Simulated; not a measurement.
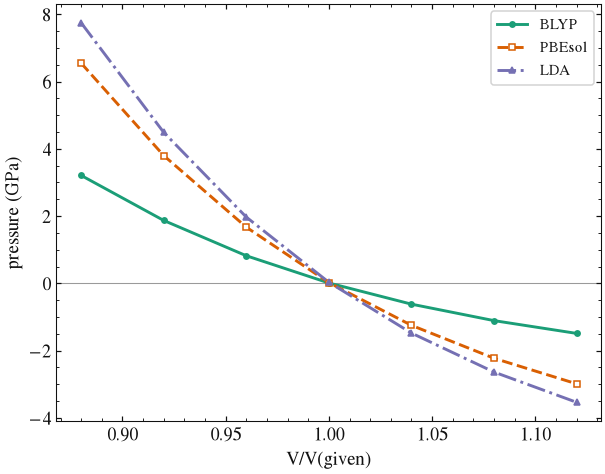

Plotted: pressure against V/V(given), with one curve for each functional, for Tl (space group Im-3m).

Method: plane-wave DFT, scalar-relativistic PAW made under PBE with cores redone for the functional, no dispersion; the given relaxed cell is scaled uniformly, energy at zero smearing counts from the unscaled cell, pressure at the given Fermi-Dirac smearing is positive in compression. All runs: no spin polarisation.

```json
{"setting": "wave cutoff", "value": "420 eV"}
{"setting": "smearing width", "value": "0.1 eV"}
```

Settings that differ: BLYP: k mesh 12×12×12; PBEsol: k mesh 13×13×13; LDA: k mesh 13×13×13; V(given) differs: BLYP 35.55 Å³/atom, PBEsol 28.60 Å³/atom, LDA 27.27 Å³/atom.

Order the curves by fitted bulk modulus, smallest first.

BLYP 18.0, PBEsol 36.1, LDA 42.7 GPa.

For BLYP: read off the course of the pressure.

It falls from 3.21 GPa at V/V(given) 0.88 to −1.49 GPa at 1.12, and changes sign near 1.00.

For PBEsol: what does the pressure do across the range?

It falls from 6.55 GPa at V/V(given) 0.88 to −2.99 GPa at 1.12, and changes sign near 1.00.

For LDA: read off the course of the pressure.

It falls from 7.75 GPa at V/V(given) 0.88 to −3.54 GPa at 1.12, and changes sign near 1.00.

Cost: 21 timed runs behind this took 0.46 to 7.7 s of wall time each (median 0.69 s), on 2 threads of various Intel Xeon processors. For example: BLYP equation of state (7 runs), 0.59 to 0.91 s each; PBEsol equation of state (7 runs), 1.2 to 7.7 s each. This isn't a like-for-like benchmark. The hosts were shared, so the times are rough. The program was a development build.
